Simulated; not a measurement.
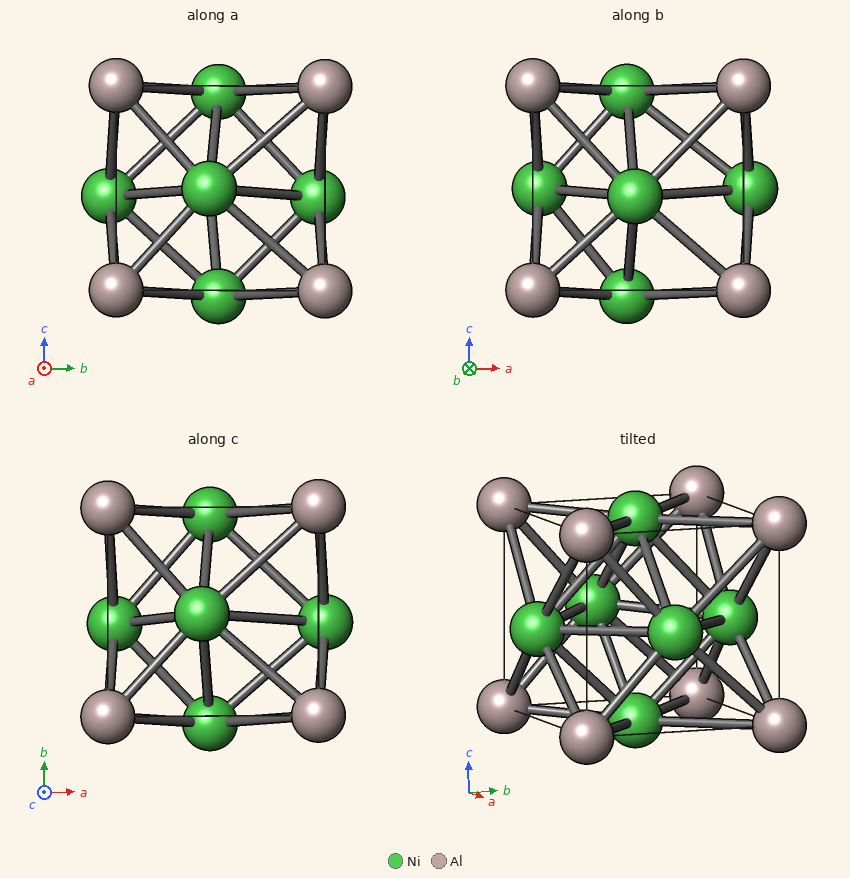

The figure gives a ball-and-stick picture of the atoms, viewed along the a axis, along the b axis, along the c axis and slightly off an axis. The unit cell is drawn as a box.

Lattice parameters: a = 3.4653 Å, b = 3.4341 Å, c = 3.3638 Å, α = 90.275°, β = 90.075°, γ = 89.592°.

Q: Record the structure as a CIF in P1 with every atom of the cell, with free fractional coordinates to two decimals.

A:
```cif
data_structure
_symmetry_space_group_name_H-M 'P 1'
_symmetry_Int_Tables_number 1
_cell_length_a 3.4653
_cell_length_b 3.4341
_cell_length_c 3.3638
_cell_angle_alpha 90.275
_cell_angle_beta 90.075
_cell_angle_gamma 89.592
_cell_volume 40.03
loop_
_atom_site_label
_atom_site_type_symbol
_atom_site_fract_x
_atom_site_fract_y
_atom_site_fract_z
_atom_site_occupancy
Ni1 Ni 0.45 0.49 0.97 1
Ni2 Ni 0.03 0.45 0.50 1
Ni3 Ni 0.48 0.97 0.46 1
Al1 Al 0.00 0.00 0.00 1
```

The model is a generated cell, made by substituting some atoms of a known structure, with the atoms shaken; its atoms and cell weren't optimised. An electronic-structure calculation with the program was run on it.

At this level of theory the cell isn't at rest (compressed, at 32 GPa and force components up to 3.6 eV/Å), so its distances can differ from those at equilibrium, the more so the softer the solid.

Time and hardware: the run behind this (4 atoms in its input) took 95 s on one thread (processor not recorded). The program was a development build.
